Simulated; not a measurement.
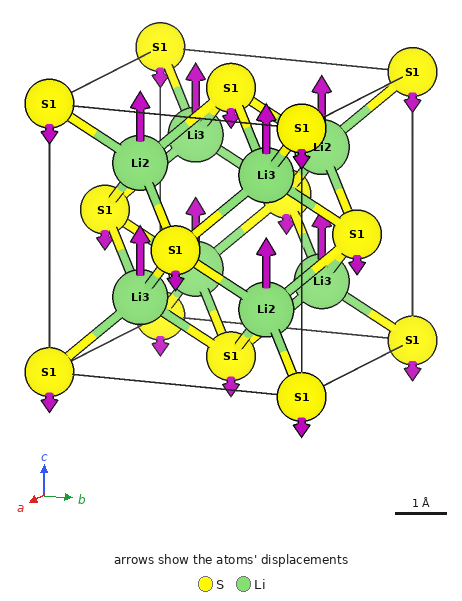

The lowest optical mode of solid Li₂S (a generated structure) at a fixed volume, space group Fm-3m (No. 225), at the zone centre. Displacements are drawn as purple arrows; their common scale and sign are arbitrary. A ball-and-stick model of the conventional cell (4 times the calculation's cell), seen slightly off an axis. Lengths and directions refer to the drawn axes.

Computed with DFT PBEsol, scalar-relativistic, plane waves, PAW. Settings: plane-wave cutoff 420 eV; k-point mesh 8 × 8 × 8; occupations fixed; no spin polarisation.

Frequencies are those without the non-analytic (LO–TO) term.

> Is the structure stable against all modes at this point?

Yes: this softest mode has a real frequency, and so have all others here. That speaks for this wave vector alone: the rest of the zone isn't judged here. This is the T₁u mode (triply degenerate; one member of the set is drawn) at 51.8 meV, the lowest optical level, infrared-active by symmetry. The Li sublattice moves against the S sublattice, along c; the kinetic energy is shared as Li 70 %, S 30 %. Its infrared intensity is 22 (D/Å)²/amu for the set. The value is the transverse one; the longitudinal partner lies at 521 cm⁻¹.

Timing: the PBEsol phonon run behind this took 54 s on one thread (processor not recorded). Command: `dft run input.yaml --threads 1 --pin off --max-ram 1228MiB --backend cpu --events-out ev --progress --plain --runs-dir out`. The program was a development build.
